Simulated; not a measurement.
## Ga$_{3}$AsP$_{2}$: geometry relaxation (part 2 of 2)

The same run, continued: Ga$_{3}$AsP$_{2}$ (I-4m2, 6 atoms in the cell); DFT PBE, scalar-relativistic, plane waves, PAW, no spin polarisation; cutoff 420 eV, 10×10×10 k-mesh, Gaussian smearing of 0.02 eV. The structure was made by a generator, so it may or may not be a known phase.

Geometry of the input (Å; fractional positions):
```
-1.9753  1.9753  8.3657
1.9753  -1.9753  8.3657
1.9753  1.9753  -8.3657
Ga 0.8375  0.8375  -0.0000
Ga 0.5000  0.5000  0.0000
Ga 0.1625  0.1625  0.0000
P  0.4187  0.9187  0.5000
P  0.0813  0.5813  0.5000
As 0.7500  0.2500  0.5000
```

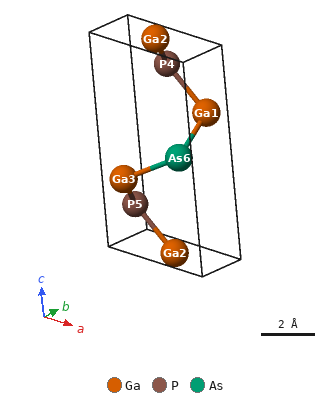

Fig. 1: The geometry at step 2 of the log (ball-and-stick view of the reduced cell, seen slightly off an axis; atoms are numbered from 1 in the order of the input).

```
basis re-selected at this cell: Δ(F+E_penalty+E_count) = -8.581e-6 eV, ΔP = +0.000 GPa vs the last step (what re-selecting the basis moved, of the pressure what is left beyond the Pulay correction that the steps carried, after the strain that the cell walked since its last selection, with what the two solves' SCF thresholds leave and, on support functions, any second-order correction that the steps lacked; it is no measure of the basis error at this ecutwfc). This SCF's stress stands 2.24e-2 GPa from its target on what of the cell is left free (relax.cell.stress_tol is 5.00e-2 GPa) and its largest allowed force component is 8.09e-4 eV/Å (relax.f_tol is 1.00e-2 eV/Å): within both
SCF converged after 5 iterations
Free energy (F): -17718.933382 eV
Harris-Foulkes:  -17718.933382 eV  (|F-HF|=2.39e-9)
Internal energy: -17718.933382 eV  (E = F + TS)
E sigma→0 (E₀):  -17718.933382 eV
Fermi energy:    7.590111 eV
--- Per-component energies (eV) ---
  E_band       = -455.560650
  E_kinetic    = 588.824625
  E_local      = -8798.631672  (includes V_loc(G=0)·N_el)
  E_nonlocal   = 671.836321
  E_hartree    = 4237.247975
  E_xc         = -408.386455
  E_vxc        = -373.375508  (∫ρ·V_xc dr)
  E_paw        = -8941.593252  (= ΣΔE_a)
  E_vpaw       = -1018.710063  (= ΣTr[D̂ρ^β])
  E_aug_tail   = -0.000333  (compensation charges beyond the density's cutoff)
  E_ewald      = -5068.230592
  E_smearing   = -0.000000  (= −TS)
  E_closure    = 0.000000  (closes the sum)
  Σ components = -17718.933382   (vs F -17718.933382, Δ=0.00e0)
--- Forces (eV/Å), atoms counted from 1 ---
  atom   1  Ga    -0.00000000    -0.00000000    -0.00011133
  atom   2  Ga    -0.00000000    -0.00000000    -0.00000000
  atom   3  Ga    -0.00000000     0.00000000     0.00011133
  atom   4  P      0.00000000     0.00000000    -0.00080940
  atom   5  P      0.00000000    -0.00000000     0.00080940
  atom   6  As     0.00000000     0.00000000     0.00000000
  max |Σ_I F_I| component: 4.34e-17 eV/Å
--- Stress (GPa, compression-positive) ---
        0.014987       0.000000      -0.000000
        0.000000       0.014987       0.000000
       -0.000000       0.000000      -0.022404
  P = ⅓ Tr σ = 0.0025 GPa (0.025 kbar)
--- Band table (eV; the first three rows and the last of 102) ---
  k-point 0: bands = ["-27.8195", "-27.8195", "-27.8147", "-27.8128", "-27.8050", "-7.6283", "-7.6022", "-7.5432", "-7.5432", "-7.5310", "-7.4944", "-7.4944", "-7.4929", "-7.4826", "-7.4826", "-7.4617", "-7.4555", "-7.4437", "-7.4339", "-7.4311", "-5.2870", "-3.7753", "-3.5542", "1.9213", "1.9920", "4.7226", "4.7226", "5.0711", "5.0711", "7.0169", "7.0683", "7.0683", "8.1116", "8.6681", "8.8353", "9.8037", "9.9131", "10.8696", "10.8696"]
  k-point 1: bands = ["-27.8195", "-27.8195", "-27.8144", "-27.8128", "-27.8051", "-7.6249", "-7.6009", "-7.5533", "-7.5404", "-7.5262", "-7.4981", "-7.4974", "-7.4915", "-7.4856", "-7.4847", "-7.4618", "-7.4520", "-7.4426", "-7.4353", "-7.4325", "-5.1276", "-3.6725", "-3.4504", "1.7388", "1.7947", "4.3397", "4.5014", "4.9079", "5.0225", "5.7921", "6.5974", "6.6388", "9.2658", "9.4714", "9.5986", "10.3292", "10.4449", "10.4694", "11.4775"]
  k-point 2: bands = ["-27.8196", "-27.8196", "-27.8138", "-27.8125", "-27.8052", "-7.6196", "-7.6017", "-7.5786", "-7.5342", "-7.5133", "-7.5002", "-7.4982", "-7.4971", "-7.4880", "-7.4810", "-7.4649", "-7.4452", "-7.4421", "-7.4371", "-7.4369", "-4.6664", "-3.3975", "-3.1740", "1.3105", "1.3511", "3.6305", "3.7782", "4.0431", "5.0871", "5.2464", "5.8041", "5.8393", "9.4954", "10.3866", "10.7318", "10.8064", "11.4156", "11.5945", "12.0596"]
  k-point 101: bands = ["-27.8195", "-27.8195", "-27.8147", "-27.8128", "-27.8050", "-7.6395", "-7.5689", "-7.5555", "-7.5400", "-7.5400", "-7.5052", "-7.5052", "-7.4939", "-7.4750", "-7.4750", "-7.4614", "-7.4524", "-7.4452", "-7.4359", "-7.4295", "-4.9077", "-4.7893", "-2.6278", "0.4195", "4.4356", "4.4356", "4.5243", "4.6827", "5.9086", "5.9086", "6.2958", "6.2958", "8.6897", "8.7536", "9.5043", "9.9795", "10.4027", "10.4402", "12.2793"]
--- Relaxed structure (2 steps of the walk, 2 accepted, 1 SCFs on fresh bases) ---
  F+E_penalty+E_count = -17718.93338243 eV   max|allowed force component| = 8.094e-4 eV/Å   (the final SCF, on the basis selected at the relaxed cell)
  cell:  # Å, volume = 130.5996 Å³
    - [-1.973528301521143, 1.973528301521143, 8.382916067797304]
    - [1.973528301521143, -1.973528301521143, 8.382916067797304]
    - [1.973528301521143, 1.973528301521143, -8.382916067797304]
  atoms:
    - { symbol: Ga, position: [0.8374730285097807, 0.8374730285097807, 1.844968807142759e-34] }
    - { symbol: Ga, position: [0.5, 0.5, 9.064691337950276e-35] }
    - { symbol: Ga, position: [0.1625269714902194, 0.1625269714902194, -1.6913979212305267e-35] }
    - { symbol: P, position: [0.41869954632439704, 0.918699546324397, 0.5] }
    - { symbol: P, position: [0.08130045367560297, 0.5813004536756031, 0.5000000000000001] }
    - { symbol: As, position: [0.75, 0.25000000000000006, 0.5] }
```

### Trajectory as extended XYZ (Å, eV, eV/Å), 3 frames, from step=1 to step=3
```
6
Lattice="-1.9753 1.9753 8.3657 1.9753 -1.9753 8.3657 1.9753 1.9753 -8.3657" Properties=species:S:1:pos:R:3:forces:R:3 step=1 energy=-17718.93328 pressure_GPa=0.02
Ga    0.0000    0.0000   14.0118    0.0000   0.0000   0.0044
Ga    0.0000    0.0000    8.3657    0.0000   0.0000   0.0000
Ga    0.0000    0.0000    2.7196    0.0000   0.0000  -0.0044
P     1.9753    0.0000    7.0054    0.0000   0.0000  -0.0011
P     1.9753    0.0000    1.3604    0.0000   0.0000   0.0011
As    0.0000    1.9753    4.1829    0.0000   0.0000   0.0000
6
Lattice="-1.9735 1.9735 8.3829 1.9735 -1.9735 8.3829 1.9735 1.9735 -8.3829" Properties=species:S:1:pos:R:3:forces:R:3 step=2 energy=-17718.93337 pressure_GPa=0.00
Ga    0.0000    0.0000   14.0409    0.0000   0.0000  -0.0001
Ga    0.0000    0.0000    8.3829    0.0000   0.0000   0.0000
Ga    0.0000    0.0000    2.7249    0.0000   0.0000   0.0001
P     1.9735    0.0000    7.0198    0.0000   0.0000  -0.0008
P     1.9735    0.0000    1.3631    0.0000   0.0000   0.0008
As    0.0000    1.9735    4.1915    0.0000   0.0000   0.0000
6
Lattice="-1.9735 1.9735 8.3829 1.9735 -1.9735 8.3829 1.9735 1.9735 -8.3829" Properties=species:S:1:pos:R:3:forces:R:3 step=3 energy=-17718.93338 pressure_GPa=0.00
Ga    0.0000    0.0000   14.0409    0.0000   0.0000  -0.0001
Ga    0.0000    0.0000    8.3829    0.0000   0.0000   0.0000
Ga    0.0000    0.0000    2.7249    0.0000   0.0000   0.0001
P     1.9735    0.0000    7.0198    0.0000   0.0000  -0.0008
P     1.9735    0.0000    1.3631    0.0000   0.0000   0.0008
As    0.0000    1.9735    4.1915    0.0000   0.0000   0.0000
```

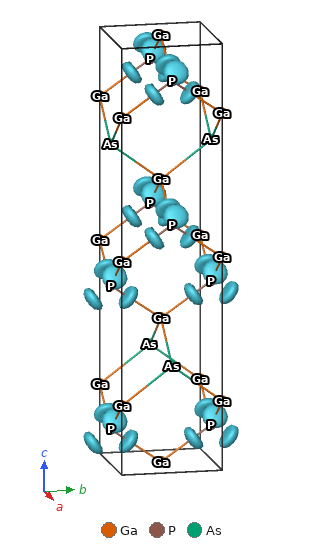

Fig. 2: Isosurface of the ELF at 0.85 (cyan), seen slightly off an axis. Core shells and regions of very low density are left out. Sticks mark near contacts. The outline is the cell set on symmetry axes. Values along some short contacts: Ga–P (2.40 Å): the ELF is about 0.75 at the midpoint. Ga–As (2.46 Å): the ELF peaks at about 0.80 between the atoms (localised, shared-pair bonding). In a PAW calculation such maps are meaningful between the atoms, not at the nuclei.

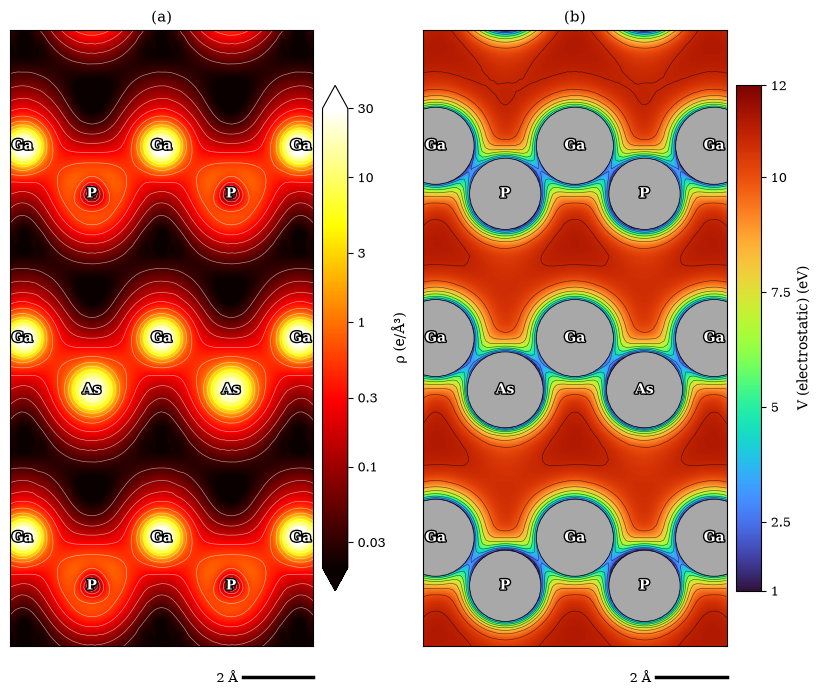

Fig. 3: (a) valence charge density (pseudo); (b) electrostatic potential (local pseudopotential plus Hartree) felt by an electron on the (010) plane of the conventional cell. Grey discs, where drawn, cover atomic cores. The section cuts through Ga, P and As sites. Ga–P (2.40 Å): ρ at the midpoint is about 0.52 e/Å³. Ga–As (2.46 Å): ρ at the midpoint is about 0.49 e/Å³. Away from the nuclei the density in this plane falls to 0.01 e/Å³ at its lowest. Outside the cores the potential energy rises away from the atoms and is highest about 2.4 Å from the nearest atoms; outside the discs it spans about 10 eV, and its zero is arbitrary.

Time and hardware: the PBE cell relaxation behind this (6 atoms in its input) took 5.6 min (wall time) on one thread of Intel Xeon at 2.5 GHz (Skylake/Cascade Lake), with a peak memory of 0.69 GiB. Launch command: `dft run input.yaml --threads 1 --pin off --max-ram 2560MiB --backend cpu --events-out ev --progress --plain --runs-dir out`. The host was shared, and the program was a development build.
